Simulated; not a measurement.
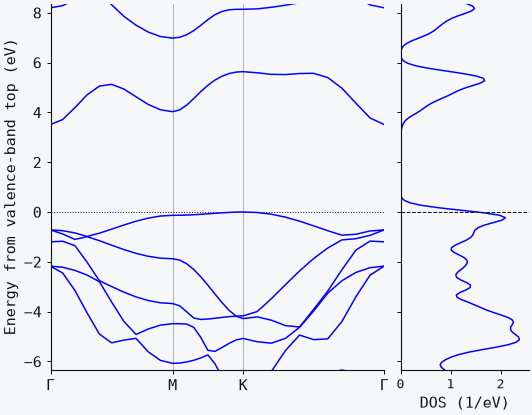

Band structure and density of states. Energies are counted from the top of the valence band. The DOS curve is built from the levels of the k mesh with Gaussians 0.55 eV wide, which also blur the band edges; ripples of that width can come from the mesh.

System: a single 1H layer of SiO$_{2}$, 3 atoms in the cell, relaxed with r2SCAN.

```xyz
3
Lattice="2.5990 0.0000 0.0000 -1.2995 2.2508 0.0000 0.0000 0.0000 28.1291" Properties=species:S:1:pos:R:3 pbc="T T T"
Si    0.0000    1.5005    9.0000
O     1.2995    0.7503   10.0700
O     1.2995    0.7503    7.9300
```

Computed with an electronic-structure code: PBE, built-in PAW set, no spin polarisation, no spin-orbit coupling, 12×12×1 k mesh, 420 eV cutoff, Fermi-Dirac smearing of 0.02 eV.

Is there a gap? Give its size, its kind and where the band edges lie.

Answer. A wide-gap semiconductor or insulator. The gap along this path is 3.51 eV and indirect, from the valence-band top at K to the conduction-band bottom at Γ; the smallest direct gap is 4.16 eV, at M.

How many bands meet at the valence-band top?

Answer. The top valence level at K is a single band, not degenerate (spin aside).

How much do the top valence band and the lowest conduction band disperse along the path?

Answer. The top valence band spans 1.0 eV and the lowest conduction band 2.1 eV.

What are the direct gaps at K, Γ and M?

Answer. The direct gaps are 5.63 eV at K, 4.23 eV at Γ and 4.16 eV at M.

LDA, GGA and most meta-GGA functionals understate gaps. The sheet was built from a prototype and needn't be a known or stable phase.

The PBE band structure behind this (3 atoms in its input) needed 4.2 s on 2 threads of AMD EPYC 7R13 (Zen 3), with a peak memory of 0.49 GiB. Command: `dft run input.yaml --threads 2 --pin off --max-ram 18432MiB --backend cpu --events-out ev --progress --plain --runs-dir out`. The host was shared with other jobs. The program was a development build.
